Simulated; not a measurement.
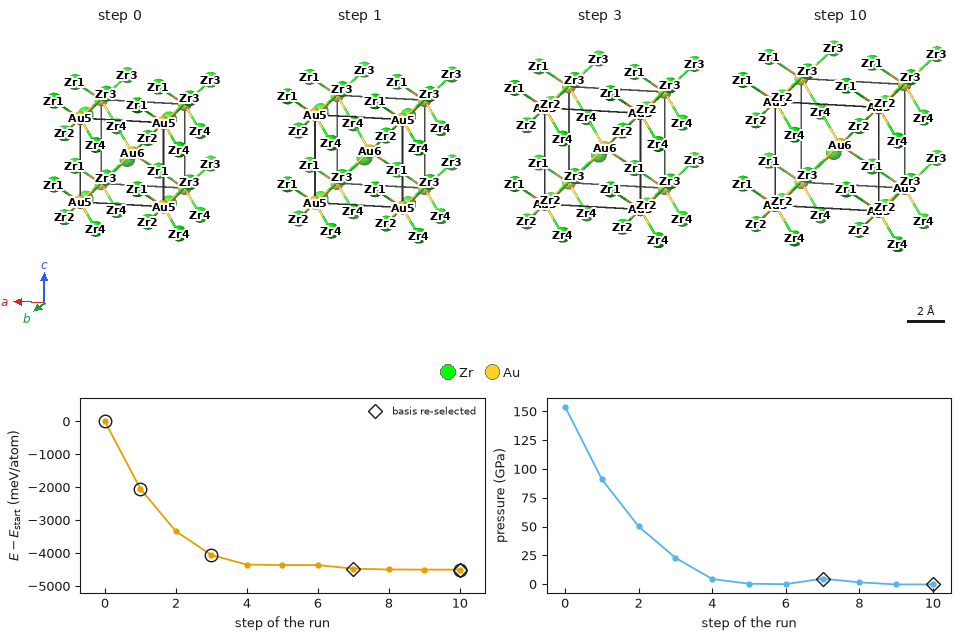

Frames of a relaxation of solid Zr₂Au (a generated structure, set up in Pn-3m) (coarse preliminary run), marked on the history of the run. A ball-and-stick model of the cell of the calculation, seen from a free direction.

Method: DFT PBE, scalar-relativistic, plane waves, PAW.

Input
```yaml
crystal:
  lattice:
    - [4.74599806, 0.0, 0.0]
    - [0.0, 4.74599806, 0.0]
    - [0.0, 0.0, 4.74599806]
  atoms:
    - { symbol: Zr, position: [0.25, 0.25, 0.25] }
    - { symbol: Zr, position: [0.25, 0.75, 0.75] }
    - { symbol: Zr, position: [0.75, 0.75, 0.25] }
    - { symbol: Zr, position: [0.75, 0.25, 0.75] }
    - { symbol: Au, position: [0.0, 0.0, 0.0] }
    - { symbol: Au, position: [0.5, 0.5, 0.5] }
basis:
  ecutwfc: 420
kpoints:
  mp_grid: { grid: [4, 4, 4] }
hamiltonian:
  xc: pbe
scf:
  occupations: { method: gaussian, width: 0.1 }
  lower_state_search: "off"
output:
  forces: true
  stress: true
  eigenvalues: true
relax:
  adjacent_minimum: "off"
  f_tol: 0.04
  max_steps: 70
  cell: { stress_tol: 0.4 }
```

Launched with:
```bash
dft run input.yaml --threads 1 --pin off --max-ram 2048MiB --backend cpu --events-out ev --progress --plain --runs-dir out
```

> Describe the path.

The atoms keep their places relative to the cell (all moves are under 0.005 Å). The volume changes by +89.0 %, with a = b = c 4.746 → 5.868 Å (+23.6 %). Among the contacts that change: Zr1–Zr2 3.356 → 4.149 Å, Zr1–Au5 2.055 → 2.541 Å. The space group stays Pn-3m (No. 224). Over 8 accepted moves (10 points after the start) the energy falls by 4499 meV per atom. All forces vanish by symmetry, so only the cell relaxes. Pressure: 154.19 GPa at the start and −0.21 GPa at the end. The SCF was repeated twice at an unchanged geometry on a basis and grid sized afresh for the cell, which shifted the energy by 109 meV per atom at most. Energy changes below include the shifts from bases selected anew. From step 0 to 1: volume +15.3 %, energy −2043 meV per atom. From step 1 to 3: volume +30.6 %, energy −2014 meV per atom. From step 3 to 10: volume +25.5 %, energy −442 meV per atom.

Timing: the PBE cell relaxation behind this (6 atoms in its input) needed 54 s of wall time on one thread of Arm Neoverse V1, with a peak memory of 0.45 GiB. The host was shared, so the time is rough. The program was a development build.
